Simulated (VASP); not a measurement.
Geometry relaxation, with input and output: InGa3As4 (part 3 of 3)

InGa3As4 (Amm2, 16 atoms in the cell); Kohn-Sham DFT of a periodic cell, PBEsol, VASP PAW PBE potentials, recommended (VASP 6.6.1); cutoff 520 eV, 4×4×4 k-mesh, Gaussian smearing of 0.03 eV. The run did not end well.

Geometry of the input (Å; fractional positions):
```
0.0000  5.7600  5.7600
5.7600  0.0000  5.7600
5.7600  5.7600  0.0000
Ga 0.0000  0.0000  0.0000
Ga 0.0000  0.0000  0.5000
Ga 0.0000  0.5000  0.5000
Ga 0.5000  0.0000  0.5000
Ga 0.5000  0.5000  -0.0000
Ga 0.5000  0.5000  0.5000
In 0.0000  0.5000  -0.0000
In 0.5000  0.0000  -0.0000
As 0.1250  0.1250  0.1250
As 0.1250  0.1250  0.6250
As 0.1250  0.6250  0.1250
As 0.1250  0.6250  0.6250
As 0.6250  0.1250  0.1250
As 0.6250  0.1250  0.6250
As 0.6250  0.6250  0.1250
As 0.6250  0.6250  0.6250
```

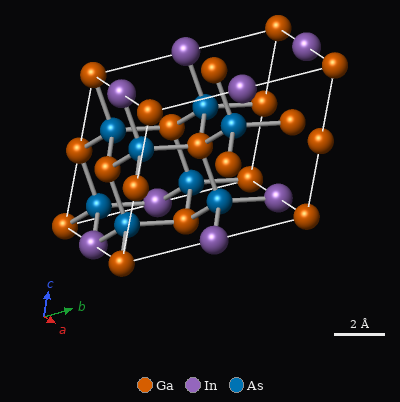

Fig. 1: The starting structure (ball-and-stick view of the cell of the calculation, seen slightly off an axis). An atom can appear more than once, as a periodic image.

Parts of OUTCAR, continued:
```
 -----------------------------------------------------------------------------------
      5.76838      5.76838     11.53997        -0.064826     -0.064826     -0.017747
      8.64336      8.64336     11.53997         0.064826      0.064826     -0.017747
      5.76526      2.88179      2.88954         0.000000      0.000000     -0.049155
      2.88179      5.76526      2.88954         0.000000      0.000000     -0.049155
      2.88603      2.88603      5.76971        -0.064826     -0.064826     -0.017747
      5.76101      5.76101      5.76971         0.064826      0.064826     -0.017747
      8.64761      5.76414      2.88739         0.000000      0.000000      0.078727
      5.76414      8.64761      2.88739         0.000000      0.000000      0.078727
      1.44117      1.44117      1.32347         0.000000     -0.000000      0.028781
      4.32352      4.32352      1.44238         0.000000     -0.000000      0.000996
      4.38044      1.49696      4.38456        -0.018166     -0.018166     -0.011928
      7.15008      4.26661      4.38456         0.018166      0.018166     -0.011928
      1.49696      4.38044      4.38456        -0.018166     -0.018166     -0.011928
      4.26661      7.15008      4.38456         0.018166      0.018166     -0.011928
      4.32352      4.32352      7.09374         0.000000     -0.000000      0.028781
      7.20587      7.20587      7.21265         0.000000     -0.000000      0.000996
 -----------------------------------------------------------------------------------
    total drift:                                0.000003      0.000003      0.000263

  FREE ENERGIE OF THE ION-ELECTRON SYSTEM (eV)
  ---------------------------------------------------
  free  energy   TOTEN  =       -71.1543953959 eV

  energy  without entropy=      -71.1539090794  energy(sigma->0) =      -71.15415224

--------------------------------------- Ionic step        5  -------------------------------------------

 number of electron     143.9999928 magnetization

 Free energy of the ion-electron system (eV)
  ---------------------------------------------------
  ext. energy  EPLUGINS =         0.00000000
  ---------------------------------------------------
  free energy    TOTEN  =       -71.15575952 eV

  energy without entropy =      -71.15533223  energy(sigma->0) =      -71.15554587

 E-fermi :   3.9354     XC(G=0):  -9.5974     alpha+bet : -9.7553

 val. band max:        3.9212239065   @ k =   0.0000   0.0000   0.0000
 cond. band min:       3.9494752135   @ k =   0.0000   0.0000   0.0000
 fundamental gap:      0.0282513071
 Fermi energy:         3.9354043336

 k-point     1 :       0.0000    0.0000    0.0000
  band No.  band energies     occupation
      1     -10.9733      2.00000
      2     -10.9731      2.00000
      3     -10.9707      2.00000
      4     -10.9498      2.00000
      5     -10.9471      2.00000
      6     -10.9467      2.00000
      7     -10.9323      2.00000
      8     -10.8855      2.00000
      9     -10.8818      2.00000
     10     -10.8776      2.00000
     11     -10.8740      2.00000
     12     -10.8714      2.00000
     13     -10.8686      2.00000
     14     -10.8664      2.00000
     15     -10.8628      2.00000
     16     -10.8591      2.00000
     17     -10.8564      2.00000
     18     -10.8443      2.00000
     19     -10.8382      2.00000
     20     -10.8380      2.00000
     21     -10.8339      2.00000
     22     -10.8269      2.00000
     23     -10.8224      2.00000
     24     -10.8185      2.00000
     25     -10.8184      2.00000
     26     -10.8139      2.00000
     27     -10.8134      2.00000
     28     -10.8132      2.00000
     29     -10.8130      2.00000
     30     -10.8059      2.00000
     31     -10.4869      2.00000
     32     -10.4637      2.00000
     33     -10.4100      2.00000
     34     -10.3883      2.00000
     35     -10.3572      2.00000
     36     -10.3561      2.00000
     37     -10.2825      2.00000
     38     -10.2692      2.00000
     39     -10.2553      2.00000
     40     -10.2469      2.00000
     41      -8.5692      2.00000
     42      -6.9099      2.00000
     43      -6.9012      2.00000
     44      -6.8921      2.00000
     45      -6.8816      2.00000
     46      -6.2130      2.00000
     47      -6.2088      2.00000
     48      -6.2058      2.00000
     49      -2.9037      2.00000
     50      -2.7633      2.00000
     51      -2.6914      2.00000
     52      -2.5945      2.00000
     53      -2.5833      2.00000
     54      -2.3295      2.00000
     55      -2.1536      2.00000
     56       1.2443      2.00000
     57       1.2886      2.00000
     58       1.3037      2.00000
     59       1.3039      2.00000
     60       1.3206      2.00000
     61       1.3771      2.00000
     62       2.6088      2.00000
     63       2.6199      2.00000
     64       2.7670      2.00000
     65       2.7816      2.00000
     66       2.8072      2.00000
     67       2.8468      2.00000
     68       2.9326      2.00000
     69       2.9890      2.00000
     70       3.8432      1.99999
     71       3.8730      1.99671
     72       3.9212      1.49617
     73       3.9495      0.50713
     74       4.5774      0.00000
     75       4.6538      0.00000
     76       4.8487      0.00000
     77       4.9153      0.00000
     78       5.2881      0.00000
     79       5.2979      0.00000
     80       5.3371      0.00000
     81       5.5259      0.00000
     82       5.6004      0.00000
     83       5.6563      0.00000
     84       7.5804      0.00000

 k-point     2 :       0.2500    0.0000    0.0000
  band No.  band energies     occupation
      1     -10.9685      2.00000
      2     -10.9678      2.00000
      3     -10.9668      2.00000
      4     -10.9496      2.00000
      5     -10.9482      2.00000
      6     -10.9465      2.00000
      7     -10.9271      2.00000
      8     -10.8927      2.00000
      9     -10.8794      2.00000
     10     -10.8769      2.00000
     11     -10.8735      2.00000
     12     -10.8699      2.00000
     13     -10.8697      2.00000
     14     -10.8643      2.00000
     15     -10.8643      2.00000
     16     -10.8607      2.00000
     17     -10.8592      2.00000
     18     -10.8480      2.00000
     19     -10.8367      2.00000
     20     -10.8355      2.00000
     21     -10.8321      2.00000
     22     -10.8287      2.00000
     23     -10.8228      2.00000
     24     -10.8207      2.00000
     25     -10.8184      2.00000
     26     -10.8154      2.00000
     27     -10.8149      2.00000
     28     -10.8148      2.00000
     29     -10.8123      2.00000
     30     -10.8072      2.00000
     31     -10.4806      2.00000
     32     -10.4619      2.00000
     33     -10.4073      2.00000
     34     -10.3920      2.00000
     35     -10.3648      2.00000
     36     -10.3627      2.00000
     37     -10.2787      2.00000
     38     -10.2671      2.00000
     39     -10.2595      2.00000
     40     -10.2515      2.00000
     41      -8.3933      2.00000
     42      -7.2648      2.00000
     43      -6.8329      2.00000
     44      -6.8312      2.00000
     45      -6.8156      2.00000
     46      -6.3601      2.00000
     47      -6.3399      2.00000
     48      -6.3330      2.00000
     49      -2.6470      2.00000
     50      -2.5550      2.00000
     51      -2.4973      2.00000
     52      -2.4682      2.00000
     53      -2.1860      2.00000
     54      -2.1320      2.00000
     55      -1.6708      2.00000
     56       0.8705      2.00000
     57       0.8803      2.00000
     58       0.9105      2.00000
     59       1.4400      2.00000
     60       1.4576      2.00000
     61       1.5100      2.00000
     62       1.6609      2.00000
     63       1.6621      2.00000
     64       1.8147      2.00000
     65       2.1386      2.00000
     66       2.4399      2.00000
     67       2.4629      2.00000
     68       2.5405      2.00000
     69       2.9459      2.00000
     70       2.9896      2.00000
     71       3.6853      2.00000
     72       3.6942      2.00000
     73       4.8045      0.00000
     74       5.1025      0.00000
     75       5.5452      0.00000
     76       5.5640      0.00000
     77       5.5693      0.00000
     78       5.7092      0.00000
     79       5.8306      0.00000
     80       5.9468      0.00000
     81       6.4478      0.00000
     82       6.4645      0.00000
     83       6.5253      0.00000
     84       7.8634      0.00000

 k-point     3 :       0.0000    0.0000    0.2500
  band No.  band energies     occupation
      1     -10.9698      2.00000
      2     -10.9691      2.00000
      3     -10.9657      2.00000
      4     -10.9500      2.00000
      5     -10.9468      2.00000
      6     -10.9411      2.00000
      7     -10.9341      2.00000
      8     -10.8849      2.00000
      9     -10.8832      2.00000
     10     -10.8789      2.00000
     11     -10.8717      2.00000
     12     -10.8706      2.00000
     13     -10.8693      2.00000
     14     -10.8683      2.00000
     15     -10.8644      2.00000
     16     -10.8581      2.00000
     17     -10.8578      2.00000
     18     -10.8480      2.00000
     19     -10.8377      2.00000
     20     -10.8359      2.00000
     21     -10.8318      2.00000
     22     -10.8274      2.00000
     23     -10.8230      2.00000
     24     -10.8204      2.00000
     25     -10.8187      2.00000
     26     -10.8161      2.00000
     27     -10.8148      2.00000
     28     -10.8135      2.00000
     29     -10.8124      2.00000
     30     -10.8070      2.00000
     31     -10.4877      2.00000
     32     -10.4670      2.00000
     33     -10.4123      2.00000
     34     -10.3915      2.00000
     35     -10.3571      2.00000
     36     -10.3568      2.00000
     37     -10.2827      2.00000
     38     -10.2695      2.00000
     39     -10.2556      2.00000
     40     -10.2474      2.00000
     41      -8.3940      2.00000
     42      -7.2564      2.00000
     43      -6.8441      2.00000
     44      -6.8251      2.00000
     45      -6.8182      2.00000
     46      -6.3532      2.00000
     47      -6.3429      2.00000
     48      -6.3419      2.00000
     49      -2.6594      2.00000
     50      -2.5353      2.00000
     51      -2.5091      2.00000
     52      -2.4415      2.00000
     53      -2.3081      2.00000
     54      -1.9353      2.00000
     55      -1.7523      2.00000
     56       0.8797      2.00000
     57       0.8827      2.00000
     58       0.9044      2.00000
     59       1.4459      2.00000
     60       1.4496      2.00000
     61       1.5030      2.00000
     62       1.6570      2.00000
     63       1.6645      2.00000
     64       1.9011      2.00000
     65       2.0196      2.00000
     66       2.4354      2.00000
     67       2.4808      2.00000
     68       2.6092      2.00000
     69       2.8857      2.00000
     70       2.9392      2.00000
     71       3.6808      2.00000
     72       3.7371      2.00000
     73       4.7220      0.00000
     74       5.2324      0.00000
     75       5.4323      0.00000
     76       5.4786      0.00000
     77       5.4933      0.00000
     78       5.8206      0.00000
     79       5.9321      0.00000
     80       5.9756      0.00000
     81       6.4655      0.00000
     82       6.4758      0.00000
     83       6.5139      0.00000
     84       7.8870      0.00000

 k-point     4 :       0.5000    0.0000    0.0000
  band No.  band energies     occupation
      1     -10.9622      2.00000
      2     -10.9622      2.00000
      3     -10.9561      2.00000
      4     -10.9561      2.00000
      5     -10.9491      2.00000
      6     -10.9491      2.00000
      7     -10.9110      2.00000
      8     -10.9110      2.00000
      9     -10.8750      2.00000
     10     -10.8750      2.00000
     11     -10.8734      2.00000
     12     -10.8734      2.00000
     13     -10.8663      2.00000
     14     -10.8663      2.00000
     15     -10.8625      2.00000
     16     -10.8625      2.00000
     17     -10.8572      2.00000
     18     -10.8572      2.00000
     19     -10.8329      2.00000
     20     -10.8329      2.00000
     21     -10.8306      2.00000
     22     -10.8306      2.00000
     23     -10.8239      2.00000
     24     -10.8239      2.00000
     25     -10.8173      2.00000
     26     -10.8173      2.00000
     27     -10.8168      2.00000
     28     -10.8168      2.00000
     29     -10.8099      2.00000
     30     -10.8099      2.00000
     31     -10.4669      2.00000
     32     -10.4669      2.00000
     33     -10.4001      2.00000
     34     -10.4001      2.00000
     35     -10.3710      2.00000
     36     -10.3710      2.00000
     37     -10.2693      2.00000
     38     -10.2693      2.00000
     39     -10.2605      2.00000
     40     -10.2605      2.00000
     41      -7.9065      2.00000
     42      -7.9065      2.00000
     43      -6.6939      2.00000
     44      -6.6939      2.00000
     45      -6.6326      2.00000
     46      -6.6326      2.00000
     47      -6.5260      2.00000
     48      -6.5260      2.00000
     49      -2.3401      2.00000
     50      -2.3401      2.00000
     51      -2.3189      2.00000
     52      -2.3189      2.00000
     53      -1.8751      2.00000
     54      -1.8751      2.00000
     55      -0.1647      2.00000
     56      -0.1647      2.00000
     57       0.7117      2.00000
     58       0.7117      2.00000
     59       0.7364      2.00000
     60       0.7364      2.00000
     61       0.9561      2.00000
     62       0.9561      2.00000
     63       1.8252      2.00000
     64       1.8252      2.00000
     65       1.9747      2.00000
     66       1.9747      2.00000
     67       1.9850      2.00000
     68       1.9850      2.00000
     69       3.2732      2.00000
     70       3.2732      2.00000
     71       3.2765      2.00000
     72       3.2765      2.00000
     73       5.0971      0.00000
     74       5.0971      0.00000
     75       5.9305      0.00000
     76       5.9305      0.00000
     77       6.0224      0.00000
     78       6.0224      0.00000
     79       6.1604      0.00000
     80       6.1604      0.00000
     81       8.1461      0.00000
     82       8.1497      0.00000
     83       8.2594      0.00000
     84       8.3357      0.00000

 k-point     5 :       0.0000    0.0000    0.5000
  band No.  band energies     occupation
      1     -10.9658      2.00000
      2     -10.9643      2.00000
      3     -10.9591      2.00000
      4     -10.9505      2.00000
      5     -10.9470      2.00000
      6     -10.9377      2.00000
      7     -10.9348      2.00000
      8     -10.8902      2.00000
      9     -10.8808      2.00000
     10     -10.8803      2.00000
     11     -10.8712      2.00000
     12     -10.8693      2.00000
     13     -10.8686      2.00000
     14     -10.8675      2.00000
     15     -10.8654      2.00000
     16     -10.8600      2.00000
     17     -10.8572      2.00000
     18     -10.8533      2.00000
     19     -10.8373      2.00000
     20     -10.8325      2.00000
     21     -10.8285      2.00000
     22     -10.8280      2.00000
     23     -10.8256      2.00000
     24     -10.8215      2.00000
     25     -10.8197      2.00000
     26     -10.8192      2.00000
     27     -10.8160      2.00000
     28     -10.8133      2.00000
     29     -10.8113      2.00000
     30     -10.8087      2.00000
     31     -10.4884      2.00000
     32     -10.4705      2.00000
     33     -10.4143      2.00000
     34     -10.3947      2.00000
     35     -10.3573      2.00000
     36     -10.3570      2.00000
     37     -10.2830      2.00000
     38     -10.2697      2.00000
     39     -10.2558      2.00000
     40     -10.2478      2.00000
     41      -7.9603      2.00000
     42      -7.8457      2.00000
     43      -6.6999      2.00000
     44      -6.6891      2.00000
     45      -6.6708      2.00000
     46      -6.5696      2.00000
     47      -6.5540      2.00000
     48      -6.5374      2.00000
     49      -2.4105      2.00000
     50      -2.3173      2.00000
     51      -2.3016      2.00000
     52      -2.2509      2.00000
     53      -2.0470      2.00000
     54      -1.6824      2.00000
     55      -0.2267      2.00000
     56      -0.1092      2.00000
     57       0.6935      2.00000
     58       0.7309      2.00000
     59       0.7564      2.00000
     60       0.7720      2.00000
     61       0.8663      2.00000
     62       0.9413      2.00000
     63       1.8071      2.00000
     64       1.8143      2.00000
     65       1.8386      2.00000
     66       1.9754      2.00000
     67       1.9852      2.00000
     68       2.1895      2.00000
     69       3.1039      2.00000
     70       3.1045      2.00000
     71       3.3746      2.00000
     72       3.4509      2.00000
     73       4.8767      0.00000
     74       5.3461      0.00000
     75       5.7996      0.00000
     76       5.8148      0.00000
     77       5.8264      0.00000
     78       6.2137      0.00000
     79       6.2517      0.00000
     80       6.3115      0.00000
     81       8.1424      0.00000
     82       8.1821      0.00000
     83       8.2582      0.00000
     84       8.2627      0.00000

 [... the levels of 12 k-points are left out ...]

 k-point    18 :       0.2500   -0.2500    0.5000
  band No.  band energies     occupation
      1     -10.9609      2.00000
      2     -10.9609      2.00000
      3     -10.9543      2.00000
      4     -10.9543      2.00000
      5     -10.9424      2.00000
      6     -10.9424      2.00000
      7     -10.9165      2.00000
      8     -10.9165      2.00000
      9     -10.8738      2.00000
     10     -10.8738      2.00000
     11     -10.8721      2.00000
     12     -10.8721      2.00000
     13     -10.8688      2.00000
     14     -10.8688      2.00000
     15     -10.8611      2.00000
     16     -10.8611      2.00000
     17     -10.8598      2.00000
     18     -10.8598      2.00000
     19     -10.8335      2.00000
     20     -10.8335      2.00000
     21     -10.8293      2.00000
     22     -10.8293      2.00000
     23     -10.8216      2.00000
     24     -10.8216      2.00000
     25     -10.8211      2.00000
     26     -10.8211      2.00000
     27     -10.8147      2.00000
     28     -10.8147      2.00000
     29     -10.8128      2.00000
     30     -10.8128      2.00000
     31     -10.4665      2.00000
     32     -10.4665      2.00000
     33     -10.4040      2.00000
     34     -10.4040      2.00000
     35     -10.3703      2.00000
     36     -10.3703      2.00000
     37     -10.2696      2.00000
     38     -10.2696      2.00000
     39     -10.2606      2.00000
     40     -10.2606      2.00000
     41      -7.5536      2.00000
     42      -7.5536      2.00000
     43      -7.4375      2.00000
     44      -7.4375      2.00000
     45      -6.4692      2.00000
     46      -6.4692      2.00000
     47      -6.3824      2.00000
     48      -6.3824      2.00000
     49      -2.4081      2.00000
     50      -2.4081      2.00000
     51      -2.1468      2.00000
     52      -2.1468      2.00000
     53      -0.8303      2.00000
     54      -0.8303      2.00000
     55      -0.5338      2.00000
     56      -0.5338      2.00000
     57       0.2178      2.00000
     58       0.2178      2.00000
     59       0.3201      2.00000
     60       0.3201      2.00000
     61       1.5083      2.00000
     62       1.5083      2.00000
     63       1.5360      2.00000
     64       1.5360      2.00000
     65       1.6263      2.00000
     66       1.6263      2.00000
     67       1.8738      2.00000
     68       1.8738      2.00000
     69       2.5999      2.00000
     70       2.5999      2.00000
     71       2.7607      2.00000
     72       2.7607      2.00000
     73       6.5756      0.00000
     74       6.5756      0.00000
     75       6.8425      0.00000
     76       6.8425      0.00000
     77       7.0120      0.00000
     78       7.0120      0.00000
     79       7.1426      0.00000
     80       7.1426      0.00000
     81       7.1812      0.00000
     82       7.1812      0.00000
     83       7.4251      0.00000
     84       7.4251      0.00000
 [bands above 84 left out]

------------------------ aborting loop because EDIFF is reached ----------------------------------------
```

Outcome:

- outcome: stopped at the time limit
- space group (tolerance 0.01 Å): Amm2 (38)
- wall time: 3.4 h

What went wrong:

The run was cut off by its time limit, so the output is incomplete.

Hardware: one MPI rank of Intel Xeon Platinum 8175M (Skylake/Cascade Lake). The host was shared with other jobs.
